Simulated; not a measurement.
```
W O
1.0
     5.28850    0.00000    0.00000
     0.00000    5.28850    0.00000
     0.00000    0.00000    8.01985
W O
4 12
Direct
  0.50000 0.00000 0.28477
  0.00000 0.50000 0.21523
  0.00000 0.50000 0.71523
  0.50000 0.00000 0.78477
  0.21406 0.78594 0.25000
  0.71406 0.71406 0.25000
  0.78594 0.21406 0.25000
  0.28594 0.28594 0.25000
  0.28594 0.71406 0.75000
  0.78594 0.78594 0.75000
  0.71406 0.28594 0.75000
  0.21406 0.21406 0.75000
  0.50000 0.00000 0.00320
  0.00000 0.50000 0.49680
  0.00000 0.50000 0.99680
  0.50000 0.00000 0.50320
```

Space group P4/ncc.

Theory: DFT, PBE, plane-wave PAW, default files, scalar-relativistic.

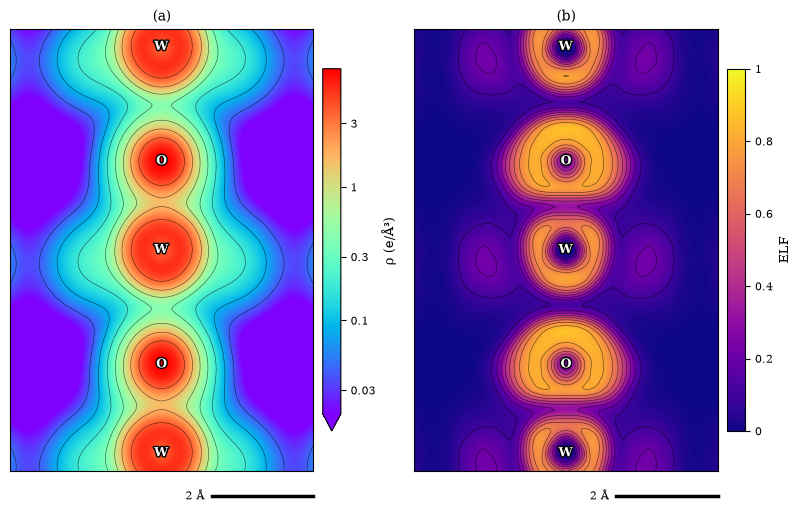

WO₃. (a) valence electron density; (b) ELF on the (100) plane of the conventional cell.

Core electrons are frozen (PAW), and the valence fields are smoothed inside the atomic spheres.

Interpret the plot.

- The section cuts through W and O sites.
- W–O (1.75 Å): ρ at the midpoint is about 1.7 e/Å³; the ELF peaks at about 0.75 in the valence shell of O, 0.5 Å from its nucleus, and drops to about 0.30 between the two atoms.
- Between the atoms the lowest density in this plane is 0.002 e/Å³.
- The features right at W lie inside the PAW spheres, where the map follows smoothed inner orbitals and isn't to be read closely.

Metal or insulator at this level of theory?

It is gapped, with a Kohn–Sham gap of 1.0 eV at the computed k-points (the band edges may lie off the mesh, which would make the gap smaller).

The run behind this (16 atoms in its input) took 24 s on 4 threads of Intel Xeon Platinum 8259CL (Skylake/Cascade Lake), with a peak memory of 0.86 GiB. Launch command: `dft run input.yaml --threads 4 --pin off --max-ram 8192MiB --backend cpu --events-out ev --progress --plain --runs-dir out`. The host was shared, so the time is rough. The program was a development build.
